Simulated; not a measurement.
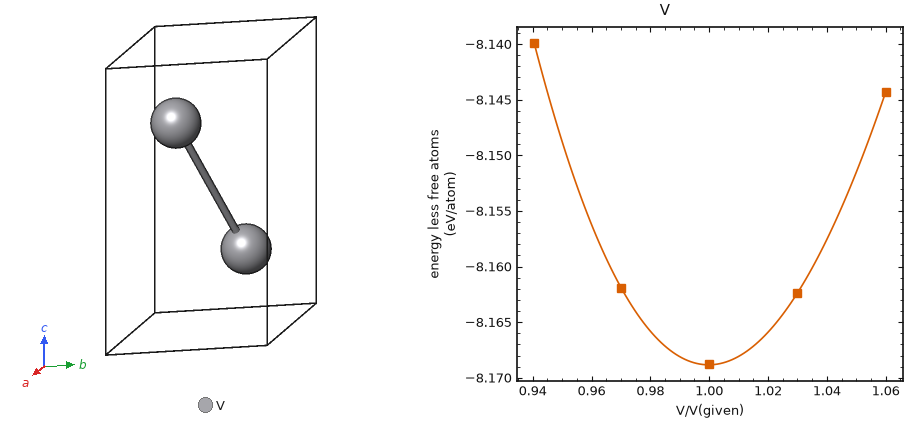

The plot gives the computed energy less free atoms against V/V(given) for V, space group P6_3/mmc (No. 194). The conventional cell is drawn beside the plot.

The given structure:
```xyz
2
Lattice="2.6125 0.0000 0.0000 -1.3063 2.2625 0.0000 0.0000 0.0000 4.6879" Properties=species:S:1:pos:R:3 pbc="T T T"
V     0.0000    1.5083    1.1720
V     1.3063    0.7542    3.5159
```

Calculation: periodic Kohn-Sham DFT of a crystal at fixed atoms, scaled to the stated factor times the given cell; pressure positive in compression, energy less spherical unpolarised free atoms. Level: PBE, collinear spin. The state reached is without moments.

```csv
setting,value
method,all-electron LAPW
relativity,scalar
k mesh,18×18×10
occupations,Fermi–Dirac
smearing width,0.08 eV
basis error target,1 (meV/atom)
nucleus,Gaussian
```

V(given) is 13.85 Å³/atom.

From this curve and the settings, what does the calculation give for the pressure at the same points?

The pressure falls from 11.9 GPa at V/V(given) 0.941 to −9.0 GPa at 1.060, and changes sign near 1.000.

```tsv
V/V(given)	pressure (GPa)
0.941	11.9
0.970	5.5
1.000	0.0
1.030	-4.8
1.060	-9.0
```

Keep in mind: the atomic fractions, and in a volume scan the shape, are frozen while scaling, which makes layered, chain and framework solids too stiff.

Timing: 5 timed runs behind this (inputs of 2 atoms) took 86 s to 1.7 min of wall time each (median 87 s), on one thread (processor not recorded). The program was a development build.
